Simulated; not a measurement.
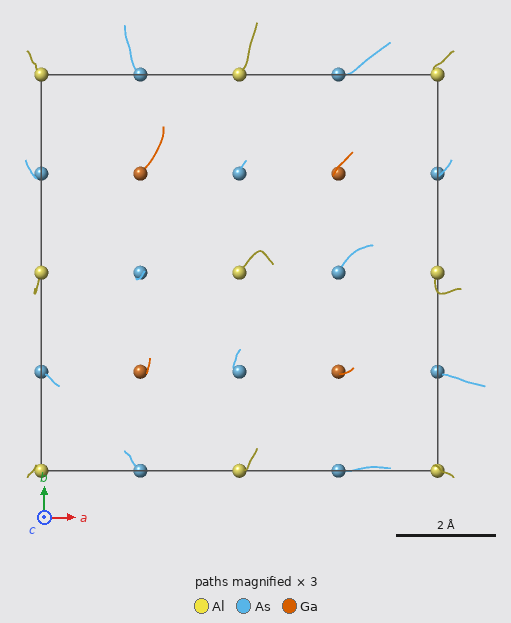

A Born-Oppenheimer molecular dynamics run of a 16-atom cell of AlGaAs₂, 40 fs long. Lines trace each atom's path, in the colour of its element; spheres stand at the starting positions. The excursions are magnified 3 times. Seen along the c axis in the simulation cell.

Level of theory: DFT, PBE, plane waves, PAW. Run with plane-wave cutoff 420 eV; k-point mesh 2 × 2 × 2; Fermi-Dirac smearing 0.086 eV; Langevin thermostat and barostat (NPT); set temperature 1000 K; time step 1 fs.

### Describe the motion.

In the second half of the run the atoms are, in the root-mean-square, this far from where they began (common drift taken out): Al 0.14 Å, As 0.14 Å, Ga 0.13 Å. The run lasts only 40 fs, too short to tell vibration from diffusion. Over the second half the temperature averages 486 K (spread ±31 K). That is still far from the set 1000 K: the thermostat hasn't settled it within this run. The potential energy still changes at the end, so equilibrium isn't shown. The potential energy in the second half lies on average 80.8 meV per atom above the first frame. The mean pressure there is 0.3 GPa. The volume ends +7.7 % from the start. The conserved quantity stays between 0 and 0.044 meV per atom of its start. A straight-line fit has a slope that amounts to +0.019 meV per atom over 40 fs (under 0.1 % of the mean kinetic energy), its mean offset in the second half is under 0.1 %, and the ripple about the line is under 0.1 % of the kinetic energy's fluctuation. With a drift under 2 % and a ripple under 7 %, the integration is accurate.

The PBE dynamics run behind this (16 atoms in its input) took 5.3 min on 4 threads of Arm Neoverse N1, with a peak memory of 1.5 GiB. The command was `dft run input.yaml --threads 4 --pin off --max-ram 3686MiB --backend cpu --events-out ev --progress --plain --runs-dir out`. The host was shared, so the time is rough. The program was a development build.
